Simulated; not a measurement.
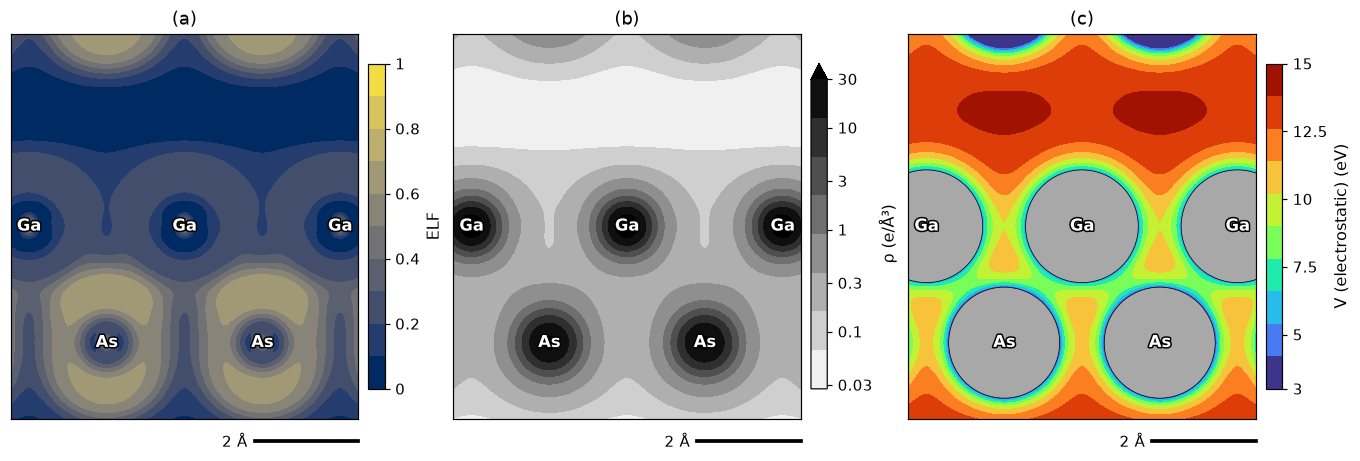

Figure. GaAs. (a) electron localisation function; (b) valence electron density; (c) electrostatic potential energy of an electron on the (110) plane of the conventional cell. Grey discs cover the atomic cores in the potential map.

Space group P-6m2; a cell that goes back to a database of computed crystals (as listed there, or changed since), not necessarily the ambient phase; a generated structure, not necessarily the stable one.

The calculation used Kohn-Sham DFT of a periodic cell, HSEsol, built-in PAW.

The density is the valence pseudo-density of a PAW calculation; it isn't the true density close to the nuclei.

```
Ga As
1.0
     3.90285    0.00000    0.00000
    -1.95143    3.37997    0.00000
     0.00000    0.00000    3.01152
Ga As
1 1
Direct
  0.33333 0.66667 0.50000
  0.00000 0.00000 0.00000
```

Question: What does the map show?

Answer: The section cuts through Ga and As sites.
Ga–As (2.71 Å): ρ at the midpoint is about 0.3 e/Å³; the ELF is about 0.55 at the midpoint.
Between the atoms the lowest density in this plane is 0.03 e/Å³.
Outside the cores the potential energy rises away from the atoms and is highest about 2.2 Å from the nearest atoms; its zero is arbitrary.

Question: Metal or insulator at this level of theory?

Answer: It is metallic or semimetallic at this level of theory: no gap opens.

A run of the HSEsol cell relaxation behind this (2 atoms in its input) took 3 min (wall time) on 2 threads of Arm Neoverse V1, with a peak memory of 0.95 GiB. The command was `dft run input.yaml --threads 2 --pin off --max-ram 5632MiB --backend cpu --events-out ev --progress --plain --runs-dir out`. The host was shared with other jobs. The program was a development build.
